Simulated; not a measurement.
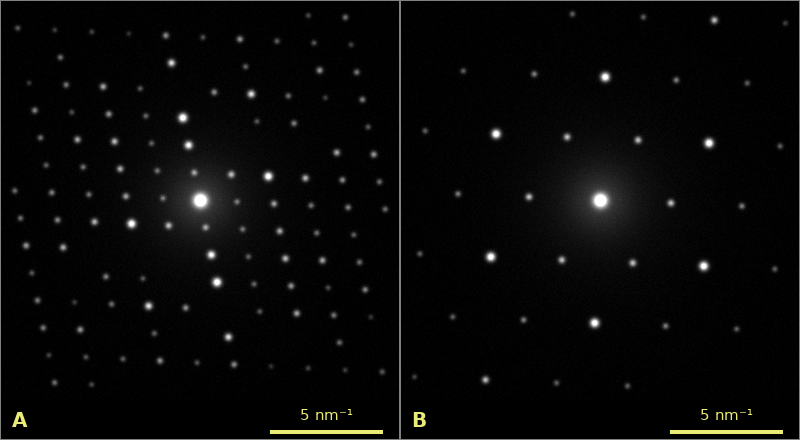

Kinematic electron diffraction patterns (300 kV, B = 0.5 Å², same scale, each along a low-index zone) of two structures of composition Cl, each relaxed at zero pressure with DFT PBEsol, scalar-relativistic, plane waves, PAW.

The structures (standard cells):
1. R-3m (No. 166), a = 7.150 Å, c = 23.811 Å (hexagonal axes), 36 atoms; generated start, possibly hypothetical
2. P6_3/mmc (No. 194), a = 3.612 Å, c = 7.465 Å (hexagonal axes), 4 atoms; generated start, possibly hypothetical

Which pattern belongs to which structure, and along which zone?

Answer. A is structure 1 along [100] or an equivalent direction: oblique net of 0 0 3 at d = 7.94 Å and 0 -1 1 at d = 5.99 Å, 75.4° apart (some points of this net are extinct or too weak to see). B is structure 2 along [001]: hexagonal net of 1 -1 0 at d = 3.13 Å and 1 0 0 at d = 3.13 Å, 60.0° apart.

Which structure lies lowest at this level of theory, and by how much?

Answer. Structure 1 (R-3m, 29.28 Å³ an atom) is the lowest of these; structure 2 (P6_3/mmc, 21.08 Å³ an atom) lies about 410 meV an atom higher. These are static energies at 0 K; other structures, not shown, may lie lower still.

Cost: of two timed runs behind this (PBEsol cell relaxation; inputs of 4 to 12 atoms), the shorter took 31 s of wall time and the longer 2.2 min, on one thread (processor not recorded). The program was a development build.
